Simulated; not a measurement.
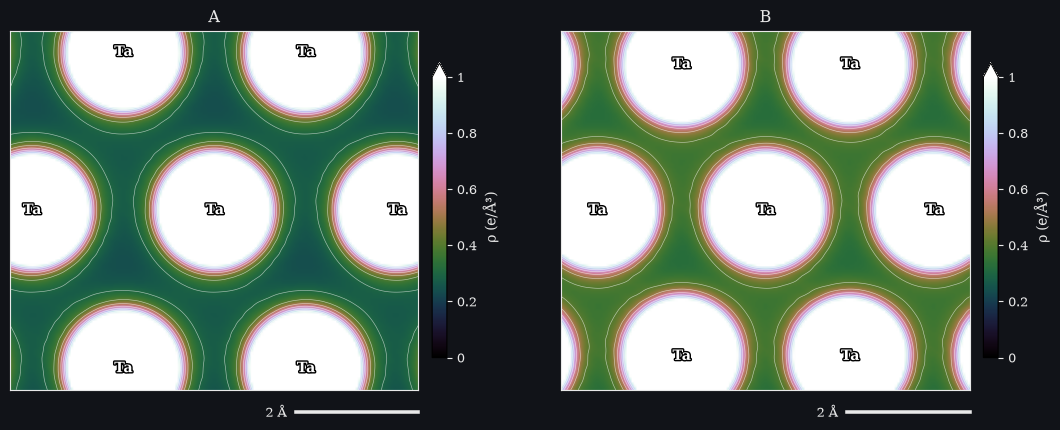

Ta. The valence electron density of two cells that differ in size, on the (001) plane of each (indices in the axes of the calculation cell), at one length scale and on one colour scale: A has 20.3 Å³ an atom and B 15.9.

The calculation used DFT, PBEsol, plane waves (420 eV) with PAW, scalar-relativistic.

The larger cell:

```
CELL_PARAMETERS angstrom
2.97359 0.00000 0.00000
-1.48679 2.57520 0.00000
0.00000 0.00000 5.29922
ATOMIC_POSITIONS crystal
Ta 0.33333 0.66667 0.25000
Ta 0.66667 0.33333 0.75000
```

The smaller cell: a = 2.744 Å, b = 2.744 Å, c = 4.890 Å, α = 90.00°, β = 90.00°, γ = 120.00°.

What changes from the larger cell to the smaller?

Answer. From the larger cell to the smaller, Ta–Ta goes from 2.97 to 2.74 Å, and the density at its midpoint from 0.27 to 0.38 e/Å³; the pressure goes from −18 to 33 GPa.

Of two timed runs behind this (PBEsol equation of state; inputs of 2 atoms), the shorter took 1.8 s of wall time and the longer 2.2 s, on 2 threads (processor not recorded). The program was a development build.
